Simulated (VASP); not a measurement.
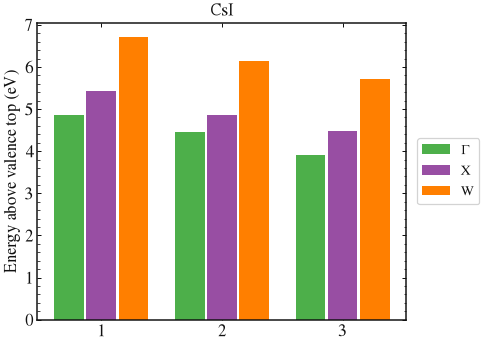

Lowest conduction level at each named k point, counted from the valence-band top at Γ, by several methods on one cell of rocksalt CsI, space group Fm-3m, 2 atoms in the primitive cell; cubic a = 7.786 Å. All runs are without spin-orbit coupling and carry no moments.

> Which column is which method? They are HSE06, PBE and r2SCAN.

1 is HSE06; 2 is r2SCAN; 3 is PBE.

```
method  program  Γ (eV)  X (eV)  W (eV)
   PBE     VASP    3.91    4.47    5.71
r2SCAN     VASP    4.46    4.85    6.13
 HSE06     VASP    4.87    5.42    6.71
```

> Does HSE06 shift these levels rigidly from PBE?

The shifts are +0.96 eV at Γ, +0.95 eV at X and +1.00 eV at W, and at points that aren't plotted +0.94 eV (L): over the named points that both runs hold, a spread of 0.06 eV on a mean of 0.96 eV, so one shift describes them well.

Settings. PBE: VASP PAW PBE potentials, release 64 (Cs_sv, I), 4×4×4 k mesh, 520 eV cutoff, Gaussian smearing of 0.01 eV (VASP 6.6.1). r2SCAN: VASP PAW PBE potentials, release 64 (Cs_sv, I), 4×4×4 k mesh, 520 eV cutoff, Gaussian smearing of 0.01 eV (VASP 6.6.1). HSE06: VASP PAW PBE potentials, release 64 (Cs_sv, I), 4×4×4 k mesh, 520 eV cutoff, Gaussian smearing of 0.01 eV (VASP 6.6.1).

Spin-orbit coupling is left out, which matters for Cs and I. The usual form of CsI is CsCl-type. LDA, GGA and most meta-GGA functionals understate gaps. r2SCAN and HSE06: the PAW data sets were made with another functional.

Wall times with 2 atoms in the input: PBE single point, 24 s; r2SCAN single point, 2 min; HSE06 single point, 9.1 min. They ran on one MPI rank of Intel Xeon Platinum 8488C (Sapphire Rapids). Launch command: `mpirun -np 1 vasp_std > vasp.out`. This isn't a like-for-like benchmark. The hosts were shared, so the times are rough.
